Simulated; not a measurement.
# PtSe: single-point calculation (part 1 of 2)

- system: PtSe (4 atoms in the cell)
- method: DFT LDA+U, scalar-relativistic, plane waves, PAW, Ueff = 2 eV on Pt atom 1 d; Ueff = 2 eV on Pt atom 3 d, spin-polarised

The structure was built on a prototype by a generator; it need not be a known phase. It belongs to a series of runs on one base structure; here: from atoms, default search. Figures and captions count atoms from 1; the log counts them from 0 in places.

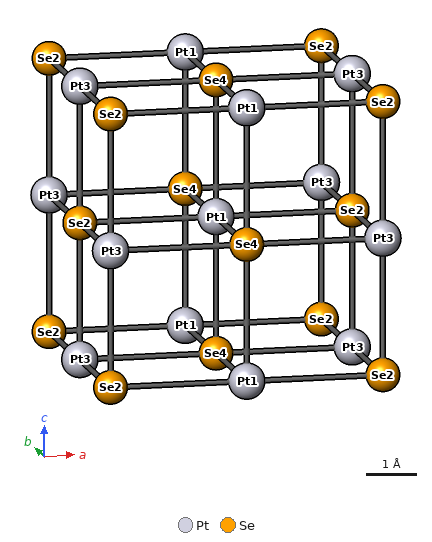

**Figure 1.** The input geometry (ball-and-stick view of the cell 2 times as large as that of the calculation, set on its symmetry axes, seen slightly off an axis; atoms are numbered from 1 in the order of the input). An atom can appear more than once, as a periodic image.

### Key numbers

```tsv
quantity	value
outcome	converged
space group (tolerance 0.01 Å)	Fm-3m (225)
electrons treated	68
free energy	−35253.4722 eV
Fermi energy	11.400 eV
gap on the k-point mesh	none (metallic)
net moment of the cell	0.00 μB
integrated absolute moment	0.00 μB
pressure	−20.94 GPa
largest force (length of the vector)	under 0.001 eV/Å
hardware	2 threads of Arm Neoverse V2, 24 GiB of memory available, shared host
wall time	45 s (CPU time 88 s)
peak memory	0.94 GiB
```

### Notes

The program warns: starting moments were lost or changed. Spin–orbit coupling is left out, which matters for Pt. The cell is under a tension of 21 GPa at this level, so it is not at its volume of zero pressure.

### Input file
```yaml
crystal:
  lattice:
    - [0.0, 2.79841113, 2.79841113]
    - [5.59682226, 2.79841113, 2.79841113]
    - [5.59682226, 5.59682226, 0.0]
  atoms:
    - { symbol: Pt, position: [0.5, 0.5, 0.0], spin: 2.0 }
    - { symbol: Se, position: [0.0, 0.0, 0.0] }
    - { symbol: Pt, position: [0.5, 0.5, 0.5], spin: -2.0 }
    - { symbol: Se, position: [0.0, 0.0, 0.5] }
basis:
  ecutwfc: 420
  ecutrho_ratio: 4
kpoints:
  mp_grid: { grid: [6, 6, 6] }
hamiltonian:
  xc: lda
  hubbard:
    sites: [{ site: 0, l: d, u_eff: 2.0 }, { site: 2, l: d, u_eff: 2.0 }]
scf:
  occupations: { method: gaussian, width: 0.05 }
output:
  forces: true
  stress: true
  eigenvalues: true
  populations: true
  hubbard: { sites: [{ site: 0, l: d }, { site: 2, l: d }] }
  write_density: true
  write_potential: true
  elf: true
  volumetric_format: npy
magnetization:
  spin_polarized: true
```

Launch command:
```bash
dft run input.yaml --threads 2 --pin off --max-ram 3072MiB --backend cpu --events-out ev --progress --plain --runs-dir out
```

### What the program printed
```
Pt: projections on atomic orbitals take those of the free atom [Kr 4d10 4f14] 5s2 5p6 5d9 6s1, of charge +0.00 (hamiltonian.pseudopotentials.projection_atoms); the dataset's partial waves leave at most 9.1e-5 of an orbital's norm unspanned inside its sphere
Se: projections on atomic orbitals take those of the free atom [Ar] 3d10 4s2 4p4, of charge +0.00 (hamiltonian.pseudopotentials.projection_atoms); the dataset's partial waves leave at most 2.3e-6 of an orbital's norm unspanned inside its sphere
Engine: dft, aarch64-unknown-linux-gnu
Pseudopotentials: kind: paw
Pseudopotential: Pt, paw, valence charge 18, recommended cutoff 420 eV (normal), Pt.paw
Pseudopotential: Se, paw, valence charge 16, recommended cutoff 420 eV (normal), Se.paw
Functional definition: SPW92
  exchange = slater_x
  correlation = pw_c
Crystal: 4 atoms, lattice volume = 87.659 Å³
Basis set: ecut = 420 eV, 1715 PW (Γ)
Bands: 44, of which v1, the nominal top of the filled ones, is band 34 counted from 1 (33 counted from 0)
Symmetry: 16 space group operations
Space group: P4/mmm (ITA 123), of the structure as read, at distance tolerance 4.4e-5 Å
Magnetic group: BNS 123.350 (UNI 1010), of the structure as read, at distance tolerance 4.4e-5 Å
k-points: 40 of 216
Non-local potential: Pt, projectors of the file, l = 0: 3, l = 1: 2, l = 2: 2, l = 3: 1
Non-local potential: Se, projectors of the file, l = 0: 2, l = 1: 2, l = 2: 3, l = 3: 1
PAW form: soft (Blöchl's): semilocal exchange-correlation on the pseudo side does not see the compensation charge
PAW frozen core: Pt, regenerated for the run's functional, and the local potential with it (the file was generated under x = pbe(κ = 0.804, μ = 0.2195149727645171), c = pbe(β = 0.06672455060314922))
PAW frozen core: Se, regenerated for the run's functional, and the local potential with it (the file was generated under x = pbe(κ = 0.804, μ = 0.2195149727645171), c = pbe(β = 0.06672455060314922))
PAW one-centre angular grid: Pt, 590 points (default); XC on 64 Gauss nodes
PAW one-centre angular grid: Se, 590 points (default); XC on 64 Gauss nodes
Initial density: superposition of atomic densities (chi_scale 0.1, normalization cell)
Starting moments: Σ|m| = 4 μB on 2 of 4 sites
Starting magnetic order: antiferromagnet; a translation exchanges its spin sublattices: spin-degenerate at every k-point
Initial wavefunctions: pseudopotential atomic-orbital guess
Functional: x = slater, c = lda
iter 1 solved again at ethr=1.64e-3 eV; its pass at ethr=3.10e-3 eV (dr2=1.12e0 eV) is discarded
SCF iter   1: F=—  HF=-35252.486488 eV  |F-HF|=—  |Δ(HF+E_count)|=         —  Δρ=6.07e-2 (↑6.07e-2 ↓6.07e-2)  dr2=1.12e0  dr2_m=2.59e0  M=0.000 μB ∫|m|=1.149 μB  β_m=0.30  ethr=1.64e-3  ⟨swp⟩=1.1  Hψ=8038  notcnv=0
preconditioner: auto → Kerker (q_TF=auto, 2.615 Å⁻¹)  [metal: Δε(μ)=0.017 eV  Ē_g=9.641 eV  σ=0.050 eV  W_gap=0.19  n_scr=28 (ndim 8)  ℏωp=22.4 eV  f_vac=0.004  D(μ)=4.40/eV (n_scr^D=36)]
spin=Collinear: Kerker preconditioning applied to the charge; magnetization (m = ρ↑ − ρ↓) channel mixes plain (no charge-response kernel on spin).
SCF iter   2: F=—  HF=-35252.840840 eV  |F-HF|=—  |Δ(HF+E_count)|=   3.54e-1  Δρ=4.54e-2 (↑4.54e-2 ↓4.54e-2)  dr2=3.54e-1  dr2_m=1.50e0  M=0.000 μB ∫|m|=0.934 μB  β_m=0.30  ethr=1.64e-3  ⟨swp⟩=2.0  Hψ=2081  notcnv=0
SCF iter   3: F=—  HF=-35253.064719 eV  |F-HF|=—  |Δ(HF+E_count)|=   2.24e-1  Δρ=3.33e-2 (↑3.33e-2 ↓3.33e-2)  dr2=5.58e-2  dr2_m=8.68e-1  M=0.000 μB ∫|m|=0.786 μB  β_m=0.30  ethr=5.21e-4  ⟨swp⟩=2.0  Hψ=2595  notcnv=0  defer=173
SCF iter   4: F=—  HF=-35253.226512 eV  |F-HF|=—  |Δ(HF+E_count)|=   1.62e-1  Δρ=2.44e-2 (↑2.44e-2 ↓2.44e-2)  dr2=2.80e-3  dr2_m=4.79e-1  M=0.000 μB ∫|m|=0.711 μB  β_m=0.30  ethr=8.20e-5  ⟨swp⟩=2.0  Hψ=2423  notcnv=0  defer=173
SCF iter   5: F=—  HF=-35253.321818 eV  |F-HF|=—  |Δ(HF+E_count)|=   9.53e-2  Δρ=1.84e-2 (↑1.84e-2 ↓1.84e-2)  dr2=6.15e-4  dr2_m=2.73e-1  M=0.000 μB ∫|m|=0.636 μB  β_m=0.30  ethr=4.12e-6  ⟨swp⟩=2.1  Hψ=2431  notcnv=0  defer=173
SCF iter   6: F=—  HF=-35253.376619 eV  |F-HF|=—  |Δ(HF+E_count)|=   5.48e-2  Δρ=1.40e-2 (↑1.40e-2 ↓1.40e-2)  dr2=4.67e-4  dr2_m=1.58e-1  M=0.000 μB ∫|m|=0.567 μB  β_m=0.30  ethr=9.05e-7  ⟨swp⟩=2.0  Hψ=3404  notcnv=0  defer=173
SCF iter   7: F=—  HF=-35253.408873 eV  |F-HF|=—  |Δ(HF+E_count)|=   3.23e-2  Δρ=1.09e-2 (↑1.09e-2 ↓1.09e-2)  dr2=1.89e-4  dr2_m=9.51e-2  M=0.000 μB ∫|m|=0.499 μB  β_m=0.30  ethr=6.87e-7  ⟨swp⟩=2.0  Hψ=2860  notcnv=0  defer=173
Mixer restart at iter 7: flushing history
spin-set hold released at iteration 7 (site moments contracting): the magnetisation degrees of freedom join the quasi-Newton model from the next iteration; the mixer history was flushed
SCF iter   8: F=—  HF=-35253.428793 eV  |F-HF|=—  |Δ(HF+E_count)|=   1.99e-2  Δρ=8.55e-3 (↑8.55e-3 ↓8.55e-3)  dr2=2.06e-4  dr2_m=5.87e-2  M=0.000 μB ∫|m|=0.436 μB  β_m=0.61  ethr=2.77e-7  ⟨swp⟩=2.2  Hψ=2467  notcnv=0  defer=173
SCF iter   9: F=—  HF=-35253.466986 eV  |F-HF|=—  |Δ(HF+E_count)|=   3.82e-2  Δρ=1.92e-3 (↑1.92e-3 ↓1.92e-3)  dr2=1.96e-4  dr2_m=2.83e-3  M=0.000 μB ∫|m|=0.161 μB  β_m=0.82  ethr=2.77e-7  ⟨swp⟩=3.0  Hψ=3460  notcnv=0  defer=173
SCF iter  10: F=—  HF=-35253.472055 eV  |F-HF|=—  |Δ(HF+E_count)|=   5.07e-3  Δρ=3.63e-4 (↑3.63e-4 ↓3.63e-4)  dr2=1.78e-5  dr2_m=9.52e-5  M=0.000 μB ∫|m|=0.027 μB  β_m=0.91  ethr=2.77e-7  ⟨swp⟩=2.0  Hψ=3297  notcnv=0  defer=173
SCF iter  11: F=—  HF=-35253.472238 eV  |F-HF|=—  |Δ(HF+E_count)|=   1.83e-4  Δρ=9.87e-5 (↑9.87e-5 ↓9.87e-5)  dr2=3.92e-6  dr2_m=5.12e-6  M=0.000 μB ∫|m|=0.006 μB  β_m=0.94  ethr=2.62e-8  ⟨swp⟩=2.0  Hψ=3025  notcnv=0  defer=173
SCF iter  12: F=—  HF=-35253.472243 eV  |F-HF|=—  |Δ(HF+E_count)|=   4.70e-6  Δρ=4.22e-5 (↑4.22e-5 ↓4.22e-5)  dr2=2.58e-6  dr2_m=9.50e-7  M=0.000 μB ∫|m|=0.003 μB  β_m=0.85  ethr=5.77e-9  ⟨swp⟩=2.8  Hψ=3080  notcnv=0  defer=173
SCF iter  13: F=—  HF=-35253.472241 eV  |F-HF|=—  |Δ(HF+E_count)|=   1.87e-6  Δρ=2.17e-5 (↑2.17e-5 ↓2.17e-5)  dr2=4.87e-7  dr2_m=2.72e-7  M=0.000 μB ∫|m|=0.002 μB  β_m=0.89  ethr=3.80e-9  ⟨swp⟩=2.0  Hψ=2654  notcnv=0  defer=173
iter 14 did not close the SCF: its close was put off for a magnetic moment that had not settled (scf_convergence_deferred on its scf_iter line)
SCF iter  14: F=-35253.472241 eV  HF=-35253.472241 eV  |F-HF|=4.51e-8  |Δ(HF+E_count)|=   1.11e-7  Δρ=9.63e-6 (↑9.63e-6 ↓9.63e-6)  dr2=1.35e-8  dr2_m=7.17e-8  M=0.000 μB ∫|m|=0.001 μB  β_m=0.94  ethr=1.47e-10  ⟨swp⟩=9.8  Hψ=12269  notcnv=0
iter 15 did not close the SCF: its close was put off for a magnetic moment that had not settled (scf_convergence_deferred on its scf_iter line)
SCF iter  15: F=-35253.472241 eV  HF=-35253.472241 eV  |F-HF|=2.69e-9  |Δ(HF+E_count)|=   1.17e-7  Δρ=2.23e-6 (↑2.23e-6 ↓2.23e-6)  dr2=8.54e-10  dr2_m=3.38e-9  M=0.000 μB ∫|m|=0.000 μB  β_m=0.97  ethr=1.99e-11  ⟨swp⟩=4.8  Hψ=9098  notcnv=0
iter 16 did not close the SCF: its close was put off for a magnetic moment that had not settled (scf_convergence_deferred on its scf_iter line)
SCF iter  16: F=-35253.472241 eV  HF=-35253.472241 eV  |F-HF|=2.91e-11  |Δ(HF+E_count)|=   6.01e-9  Δρ=3.39e-7 (↑3.39e-7 ↓3.39e-7)  dr2=6.73e-11  dr2_m=7.72e-11  M=0.000 μB ∫|m|=0.000 μB  β_m=0.99  ethr=1.26e-12  ⟨swp⟩=4.0  Hψ=8480  notcnv=0
SCF iter  17: F=-35253.472241 eV  HF=-35253.472241 eV  |F-HF|=0.00e0  |Δ(HF+E_count)|=  1.31e-10  Δρ=4.26e-8 (↑4.26e-8 ↓4.26e-8)  dr2=2.66e-12  dr2_m=7.20e-13  M=0.000 μB ∫|m|=0.000 μB  ethr=1.00e-12  ⟨swp⟩=4.0  Hψ=6999  notcnv=0
SCF 1 converged in 17 iterations: F = -35253.472241 eV  dr2 = 2.66e-12
  greatest PAW one-centre occupation: 1.000 electrons in one spin orbital (limit 2), on the Se atom at site 3 (counted from 0), in its partial waves of l = 2
Bands: 45, of which v1, the nominal top of the filled ones, is band 34 counted from 1 (33 counted from 0)
Symmetry: 1 space group operations
k-points: 112 of 216 (time reversal used)
Starting moments: Σ|m| = 6 μB on 2 of 4 sites
iter 1 solved again at ethr=1.80e-3 eV; its pass at ethr=3.10e-3 eV (dr2=1.23e0 eV) is discarded
```
